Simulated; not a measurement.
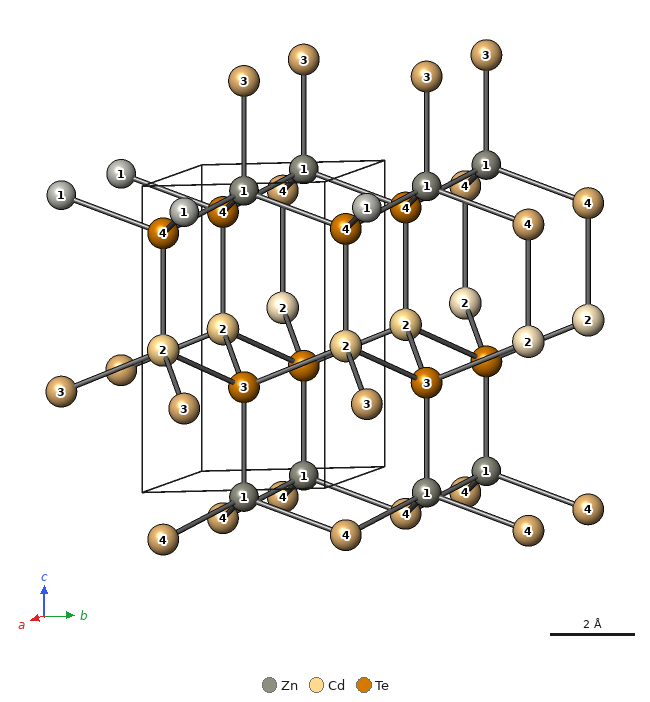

*The structure as given in the input (ball-and-stick view of the cell of the calculation, repeated 2 × 2 × 1, seen slightly off an axis; neighbours outside the cell are drawn fainter; atoms are numbered from 1 in the order of the input). An atom can appear more than once, as a periodic image.*

## Single-point calculation, with input and output: ZnCdTe2

ZnCdTe2 (4 atoms in the cell), computed with independent-particle optics of PBE bands, plane waves, PAW, no spin polarisation.

The structure was built on a prototype by a generator; it need not be a known phase. The geometry comes from this level: r2SCAN. Figures and captions count atoms from 1; the log counts them from 0 in places.

The program's output:
```
Engine: dft, aarch64-unknown-linux-gnu
Pseudopotentials: kind: paw
Pseudopotential: Zn, paw, valence charge 12, recommended cutoff 420 eV (normal), Zn.paw
Pseudopotential: Cd, paw, valence charge 20, recommended cutoff 420 eV (normal), Cd.paw
Pseudopotential: Te, paw, valence charge 16, recommended cutoff 420 eV (normal), Te.paw
Functional definition: PBE
  parameter kappa = 0.804
  parameter beta = 0.06672455060314922
  exchange = pbe_x(kappa = kappa, mu = beta*pi^2/3)
  correlation = pbe_c(beta = beta)
Crystal: 4 atoms, lattice volume = 127.425 Å³
Basis set: ecut = 420 eV, 2539 PW (Γ)
Bands: 39, of which v1, the nominal top of the filled ones, is band 32 counted from 1 (31 counted from 0)
Symmetry: 6 space group operations
Space group: P3m1 (ITA 156), of the structure as read, at distance tolerance 5.0e-5 Å
k-points: 24 of 144 (time reversal used)
Non-local potential: Zn, projectors of the file, l = 0: 2, l = 1: 2, l = 2: 3, l = 3: 1
Non-local potential: Cd, projectors of the file, l = 0: 3, l = 1: 2, l = 2: 2, l = 3: 1
Non-local potential: Te, projectors of the file, l = 0: 2, l = 1: 2, l = 2: 2, l = 3: 2
PAW form: soft (Blöchl's): semilocal exchange-correlation on the pseudo side does not see the compensation charge
PAW one-centre angular grid: Zn, 590 points (default); XC on 64 Gauss nodes
PAW one-centre angular grid: Cd, 590 points (default); XC on 64 Gauss nodes
PAW one-centre angular grid: Te, 590 points (default); XC on 64 Gauss nodes
Initial density: superposition of atomic densities (neutral atoms: chi_scale 0, normalization atom), corrected by the library's trained network
Initial wavefunctions: pseudopotential atomic-orbital guess
Functional: x = pbe(κ = 0.804, μ = 0.2195149727645171), c = pbe(β = 0.06672455060314922)
SCF iter   1: F=—  HF=-25535.148854 eV  |F-HF|=—  |Δ(HF+E_count)|=         —  Δρ=1.20e-3  dr2=4.64e-3  ethr=1.77e-3  ⟨swp⟩=5.0  Hψ=3080  notcnv=0  defer=116
preconditioner: auto → Resta (q_TF=auto, 2.432 Å⁻¹)  ε∞=4.4  [insulator: Δε(μ)=0.702 eV  Ē_g=10.750 eV  n_scr=34 (ndim 8)  ℏωp=19.7 eV  f_vac=0.153  ε∞_Penn≈4.4]
SCF iter   2: F=—  HF=-25535.148254 eV  |F-HF|=—  |Δ(HF+E_count)|=   6.00e-4  Δρ=7.46e-4  dr2=1.46e-3  ethr=7.25e-6  ⟨swp⟩=2.4  Hψ=1619  notcnv=0  defer=120
SCF iter   3: F=—  HF=-25535.148216 eV  |F-HF|=—  |Δ(HF+E_count)|=   3.76e-5  Δρ=4.90e-4  dr2=1.88e-4  ethr=2.28e-6  ⟨swp⟩=2.0  Hψ=1371  notcnv=0  defer=120
SCF iter   4: F=—  HF=-25535.148165 eV  |F-HF|=—  |Δ(HF+E_count)|=   5.12e-5  Δρ=1.62e-4  dr2=4.91e-5  ethr=2.94e-7  ⟨swp⟩=2.0  Hψ=1281  notcnv=0  defer=119
SCF iter   5: F=—  HF=-25535.148161 eV  |F-HF|=—  |Δ(HF+E_count)|=   4.19e-6  Δρ=9.30e-5  dr2=1.61e-5  ethr=7.67e-8  ⟨swp⟩=2.0  Hψ=1138  notcnv=0  defer=77
SCF iter   6: F=—  HF=-25535.148180 eV  |F-HF|=—  |Δ(HF+E_count)|=   1.90e-5  Δρ=4.06e-5  dr2=2.68e-6  ethr=2.52e-8  ⟨swp⟩=2.0  Hψ=1318  notcnv=0  defer=55
SCF iter   7: F=—  HF=-25535.148189 eV  |F-HF|=—  |Δ(HF+E_count)|=   9.52e-6  Δρ=9.56e-6  dr2=1.80e-7  ethr=4.18e-9  ⟨swp⟩=2.0  Hψ=1635  notcnv=0  defer=47
SCF iter   8: F=—  HF=-25535.148190 eV  |F-HF|=—  |Δ(HF+E_count)|=   4.12e-7  Δρ=3.86e-6  dr2=2.38e-8  ethr=2.81e-10  ⟨swp⟩=2.0  Hψ=1320  notcnv=0  defer=48
SCF iter   9: F=—  HF=-25535.148190 eV  |F-HF|=—  |Δ(HF+E_count)|=   4.47e-8  Δρ=9.19e-7  dr2=1.61e-9  ethr=3.72e-11  ⟨swp⟩=2.0  Hψ=1321  notcnv=0  defer=48
SCF iter  10: F=—  HF=-25535.148190 eV  |F-HF|=—  |Δ(HF+E_count)|=   5.32e-9  Δρ=2.95e-7  dr2=1.69e-10  ethr=2.52e-12  ⟨swp⟩=2.0  Hψ=1443  notcnv=0  defer=48
SCF iter  11: F=—  HF=-25535.148190 eV  |F-HF|=—  |Δ(HF+E_count)|=  2.73e-10  Δρ=1.18e-7  dr2=2.50e-11  ethr=1.00e-12  ⟨swp⟩=2.3  Hψ=1371  notcnv=0  defer=48
SCF iter  12: F=-25535.148190 eV  HF=-25535.148190 eV  |F-HF|=0.00e0  |Δ(HF+E_count)|=  2.55e-11  Δρ=4.53e-8  dr2=2.45e-12  ethr=1.00e-12  ⟨swp⟩=10.6  Hψ=3871  notcnv=0
SCF 1 converged in 12 iterations: F = -25535.148190 eV  dr2 = 2.45e-12
  greatest PAW one-centre occupation: 1.000 electrons in one spin orbital (limit 2), on the Cd atom at site 1 (counted from 0), in its partial waves of l = 0
```

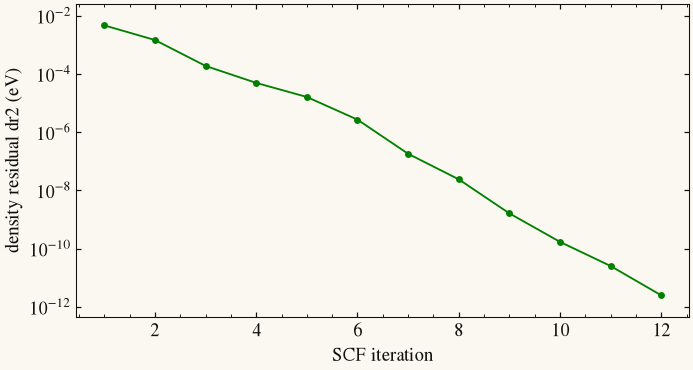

*Convergence of the self-consistent field: density residual dr2 against the SCF iteration.*

The residual falls at every step.

```
NSCF: frozen V_eff on 24 k-points
Optics k sum: 0 of 24 k-points
Optics k sum: 2 of 24 k-points
Optics k sum: 3 of 24 k-points
Optics k sum: 4 of 24 k-points
Optics k sum: 5 of 24 k-points
Optics k sum: 6 of 24 k-points
Optics k sum: 8 of 24 k-points
Optics k sum: 9 of 24 k-points
Optics k sum: 10 of 24 k-points
Optics k sum: 11 of 24 k-points
Optics k sum: 12 of 24 k-points
Optics k sum: 14 of 24 k-points
Optics k sum: 15 of 24 k-points
Optics k sum: 16 of 24 k-points
Optics k sum: 17 of 24 k-points
Optics k sum: 18 of 24 k-points
Optics k sum: 20 of 24 k-points
Optics k sum: 21 of 24 k-points
Optics k sum: 22 of 24 k-points
Optics k sum: 23 of 24 k-points
Optics k sum: 24 of 24 k-points
Optics k sum: 0 of 24 k-points
Optics k sum: 2 of 24 k-points
Optics k sum: 3 of 24 k-points
Optics k sum: 4 of 24 k-points
Optics k sum: 5 of 24 k-points
Optics k sum: 6 of 24 k-points
Optics k sum: 8 of 24 k-points
Optics k sum: 9 of 24 k-points
Optics k sum: 10 of 24 k-points
Optics k sum: 11 of 24 k-points
Optics k sum: 12 of 24 k-points
Optics k sum: 14 of 24 k-points
Optics k sum: 15 of 24 k-points
Optics k sum: 16 of 24 k-points
Optics k sum: 17 of 24 k-points
Optics k sum: 18 of 24 k-points
Optics k sum: 20 of 24 k-points
Optics k sum: 21 of 24 k-points
Optics k sum: 22 of 24 k-points
Optics k sum: 23 of 24 k-points
Optics k sum: 24 of 24 k-points
output.optics: what the bands over the 64 summed would add to eps1, eps2 and the energy-loss function is held between a lower and an upper bound (9 Lanczos steps). eps1, eps2 and their loss function (loss_summed_bands) are given on every row as the summed bands alone make them. Along an axis, on a row where the two bounds hold the loss function to about 1 % of the greater of itself and 0.5 % of |1/eps|, its cell (loss_completed) is given, with the completed eps1 and eps2 that it is formed of (a cell that is left empty reads nan in the table and null in the record). The two bounds hold it so along every axis on all 241 rows up to 12.000 eV. The run works to bound the rows up to 12.000 eV and no higher ones: a peak of the loss function over that energy may be left empty with no warning. To have the run work for it, set output.optics.bands.spectra_wanted_up_to to a higher energy. perfect_screening_sum, loss_f_sum_n_eff and, beside carriers, perfect_screening_limit are those of loss_summed_bands: over the bounded function the two sums would run over rows that are not all bounded, and lack what the bands left out lay past the top of the energy grid. Bounded is said of the bands left out alone, which are those that the basis at basis.ecutwfc holds: it says nothing of that cutoff, of the k-point mesh, of what the sum inside its cells errs by (eps2_relative_error), of the factors of all_electron_strengths, nor of how far the SCF is converged. The bands left out are taken at the k-points, and what their mean over the points' cells stands off that by is in neither bound: the run's estimate of it, which the test of a row counts in, is 0.04 % of |eps| at the most among the values given; where the mean stood off by over 0.5 % the points' spread read 0.1 to 3 times that
SCF converged after 12 iterations
Free energy (F): -25535.148190 eV
Harris-Foulkes:  -25535.148190 eV  (|F-HF|=0.00e0)
Internal energy: -25535.148190 eV  (E = F + TS)
E sigma→0 (E₀):  -25535.148190 eV
Fermi energy:    7.074365 eV
--- Per-component energies (eV) ---
  E_band       = -1074.652984
  E_kinetic    = 996.542960
  E_local      = -8879.715242  (includes V_loc(G=0)·N_el)
  E_nonlocal   = 27.198190
  E_hartree    = 4480.518429
  E_xc         = -561.856966
  E_vxc        = -481.008471  (∫ρ·V_xc dr)
  E_paw        = -15236.815119  (= ΣΔE_a)
  E_vpaw       = -1698.706476  (= ΣTr[D̂ρ^β])
  E_aug_tail   = -0.000706  (compensation charges beyond the density's cutoff)
  E_ewald      = -6361.019735
  E_smearing   = -0.000000  (= −TS)
  E_closure    = 0.000000  (closes the sum)
  Σ components = -25535.148190   (vs F -25535.148190, Δ=0.00e0)
--- Band table (eV; the first three rows and the last of 24) ---
  k-point 0: bands = ["-95.0992", "-56.1621", "-56.1621", "-56.1608", "-29.2060", "-29.2060", "-29.2052", "-29.1987", "-29.1987", "-28.9822", "-28.9723", "-28.9723", "-28.9539", "-28.9539", "-4.3781", "-3.7383", "-1.2205", "-1.2205", "-1.0201", "-1.0059", "-1.0059", "0.2072", "0.2072", "0.3715", "0.3715", "0.3766", "2.2793", "6.1244", "6.1244", "6.8321", "7.0744", "7.0744", "7.7906", "8.7666", "11.4167", "11.4167", "11.6417", "12.8190", "12.8190"]
  k-point 1: bands = ["-95.0991", "-56.1621", "-56.1621", "-56.1608", "-29.2060", "-29.2060", "-29.2052", "-29.1987", "-29.1987", "-28.9822", "-28.9722", "-28.9722", "-28.9539", "-28.9539", "-4.3100", "-3.8167", "-1.2206", "-1.2206", "-1.0753", "-1.0062", "-1.0062", "0.2072", "0.2072", "0.3046", "0.3715", "0.3715", "2.8074", "5.5971", "6.2121", "6.2121", "6.9538", "6.9538", "8.4406", "9.2199", "11.4547", "11.5289", "11.5289", "12.5599", "12.5599"]
  k-point 2: bands = ["-95.0992", "-56.1621", "-56.1621", "-56.1608", "-29.2060", "-29.2060", "-29.2052", "-29.1987", "-29.1987", "-28.9822", "-28.9722", "-28.9722", "-28.9539", "-28.9539", "-4.2071", "-3.9304", "-1.2207", "-1.2207", "-1.1271", "-1.0066", "-1.0066", "0.2071", "0.2071", "0.2529", "0.3714", "0.3714", "3.9410", "4.1589", "6.3400", "6.3400", "6.7937", "6.7937", "8.6334", "9.5682", "11.7116", "11.7116", "11.8701", "12.2517", "12.2517"]
  k-point 23: bands = ["-95.0991", "-56.1622", "-56.1622", "-56.1608", "-29.2058", "-29.2056", "-29.2046", "-29.1987", "-29.1987", "-28.9817", "-28.9725", "-28.9723", "-28.9534", "-28.9533", "-3.6466", "-3.5915", "-1.1659", "-1.0331", "-1.0296", "-1.0120", "-0.6367", "0.2691", "0.3366", "0.3564", "0.3632", "0.5418", "2.2703", "2.7419", "4.1835", "4.5900", "5.6925", "5.8228", "9.7107", "9.8604", "11.8174", "12.1878", "12.4692", "13.1937", "14.1218"]
```

File optics_head.txt:
```
# E[eV]	eps2_xx	eps2_yy	eps2_zz	eps2_xy	eps2_xz	eps2_yz	eps1_xx	eps1_yy	eps1_zz	eps1_xy	eps1_xz	eps1_yz	loss_summed_bands_xx	loss_summed_bands_yy	loss_summed_bands_zz	eps1_completed_xx	eps1_completed_yy	eps1_completed_zz	eps2_completed_xx	eps2_completed_yy	eps2_completed_zz	loss_completed_xx	loss_co
# format = dft-optics/6
# eps_inf(xx yy zz) = 9.138782 9.138782 9.345555
# eps_inf_bands = all
# eps_inf_summed_bands(xx yy zz) = 8.998807 8.998807 9.205714
# eps_inf_completed(xx yy zz) = 9.138782 9.138782 9.345555
# k_sum = mesh_cells
# eps2_relative_error = 0.0008
# eps_inf_relative_error = 0.0037
# f_sum_n_eff(xx yy zz) = 24.273117 24.273117 24.318645 of n_electrons = 64.000000
# f_sum_n_eff_momentum_only(xx yy zz) = 15.995792 15.995792 16.037173
# loss_f_sum_n_eff(xx yy zz) = 24.274758 24.274758 24.318303
# perfect_screening_sum(xx yy zz) = 0.888874 0.888874 0.891372
# perfect_screening_sum_on_rows(xx yy zz) = 0.888874 0.888874 0.891372
# the maxima of the summed bands' own loss function (the loss_summed_bands columns) are measured between the rows too: peak_sampling_summed_bands says what part of their heights the rows count for, and missed_extrema_summed_bands lists those of which they count for under four fifths, the half width
# peak_sampling_summed_bands_xx(least_part_sampled least_sampled_at_ev n_extrema n_missed) = 9.982629e-1 6.525133716207182 8 0
# peak_sampling_summed_bands_yy(least_part_sampled least_sampled_at_ev n_extrema n_missed) = 9.982629e-1 6.525133716207178 8 0
# peak_sampling_summed_bands_zz(least_part_sampled least_sampled_at_ev n_extrema n_missed) = 9.985094e-1 7.718869001949907 7 0
# peak_sampling_completed and missed_extrema_completed say the same of the loss function that is bounded in the bands left out (the loss_completed columns), of its maxima between two points that are bounded alone
# peak_sampling_completed_xx(least_part_sampled least_sampled_at_ev n_extrema n_missed) = 9.982984e-1 6.524686074882492 9 0
# peak_sampling_completed_yy(least_part_sampled least_sampled_at_ev n_extrema n_missed) = 9.982984e-1 6.52468607488249 9 0
# peak_sampling_completed_zz(least_part_sampled least_sampled_at_ev n_extrema n_missed) = 9.989876e-1 7.715603153886696 8 0
# n_bands = 64
# n_bands_set_by = photon_energy
# the loss_summed_bands columns' heights are not shown to be converged in n_bands (drawn for output.optics.bands)
# valid_up_to_ev = 19.525565
# least_direct_gap_ev = 7.162806e-1 at k(fractional) = 0.000000 0.000000 0.000000, k_point = 0, channel = 0, bands = 31 32 (counted from 0)
# evaluated_top_ev = 124.000000
# all_electron_strengths = true
# band_completion = completed
# the eps1, eps2 and loss_summed_bands columns, and eps_inf_summed_bands or eps1_interband_at_0, are the summed bands' own on every row. eps_inf is eps_inf_completed where that is given along all three axes. loss_summed_bands is the loss function of that eps1 and eps2 (beside carriers the total's).
# response = whole
# tolerance = 0.01
# method = lanczos_chains
# lanczos_steps = 9
# chains_run = together
# ended_by = wanted_rows_settled
# boundable_up_to_ev = 19.525565
# wanted_up_to_ev = 12.000000
# the run works to bound the rows up to wanted_up_to_ev and no higher ones, so that a peak of the completed columns over that energy may read nan with no warning: a higher spectra_wanted_up_to under output.optics.bands (a deck at auto types it in the place of auto) has the run work for it too
# change_inside_cells = 0.0004 (estimated)
# the bands left out are taken at the k-points, and what their mean over the points' cells stands off that by is in neither bound: this much, as a part of |eps| at the most among the values given, which the test of a row counts in (under method = linear_solves it holds an estimate of how far a sum a
# bound_at_0(xx yy zz) = bounded bounded bounded
# rows_by_bound_xx(bounded bounds_too_wide limited_by_band_error limited_by_mesh_spread above_boundable_range not_finite) = 241 0 0 0 0 0
# rows_by_bound_yy(bounded bounds_too_wide limited_by_band_error limited_by_mesh_spread above_boundable_range not_finite) = 241 0 0 0 0 0
# rows_by_bound_zz(bounded bounds_too_wide limited_by_band_error limited_by_mesh_spread above_boundable_range not_finite) = 241 0 0 0 0 0
# bounded_ranges_ev_xx = 0.000000-12.000000
# bounded_ranges_ev_yy = 0.000000-12.000000
# bounded_ranges_ev_zz = 0.000000-12.000000
```

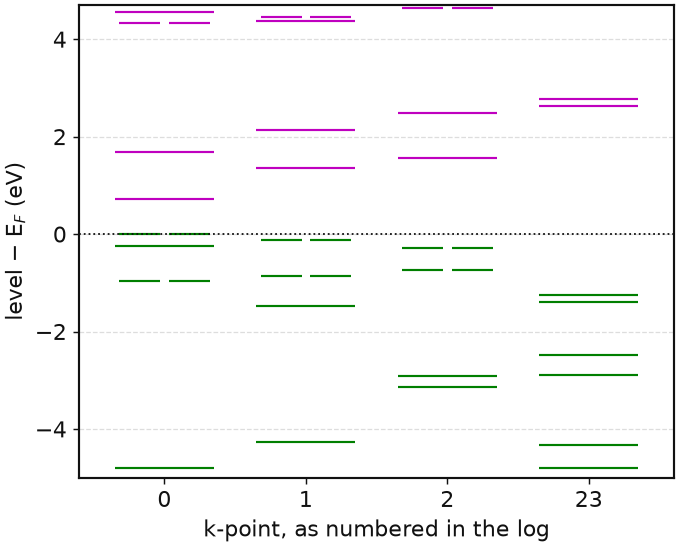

*Kohn–Sham levels near the Fermi level (dotted) at the few k-points that the log prints; levels within 0.02 eV of each other stand side by side.*

Among these points the highest filled and lowest empty levels are 0.72 eV apart, which is the gap on the mesh.

This output came from the following input.

The input:
```yaml
crystal:
  lattice:
    - [4.4614844963, 0.0, 0.0]
    - [-2.2307422481, 3.8637589124, 0.0]
    - [0.0, 0.0, 7.3920711577]
  atoms:
    - { symbol: Zn, position: [0.3333333333, 0.6666666667, -0.0011183047] }
    - { symbol: Cd, position: [0.6666666667, 0.3333333333, 0.5055604905] }
    - { symbol: Te, position: [0.3333333333, 0.6666666667, 0.3575480486] }
    - { symbol: Te, position: [0.6666666667, 0.3333333333, 0.8880097655] }
kpoints:
  mp_grid: { grid: [6, 6, 4] }
hamiltonian:
  xc: pbe
scf:
  occupations: { method: fixed }
output:
  optics:
    e_range: [0, 12]
    de: 0.05
    sigma: 0.1
    bands: { spectra_wanted_up_to: 12 }
```

Launch command:
```bash
dft run input.yaml --threads 4 --pin off --max-ram 3686MiB --backend cpu --events-out ev --progress --plain --runs-dir out
```

Key numbers:

- outcome: converged
- space group (tolerance 0.01 Å): P3m1 (156)
- electrons treated: 64
- free energy: −25535.1482 eV
- Fermi energy: 7.074 eV
- gap on the k-point mesh: 0.72 eV
- hardware: 4 threads of Arm Neoverse V2, 24 GiB of memory available, shared host
- wall time: 2.9 min (CPU time 6.4 min)
- peak memory: 1.1 GiB
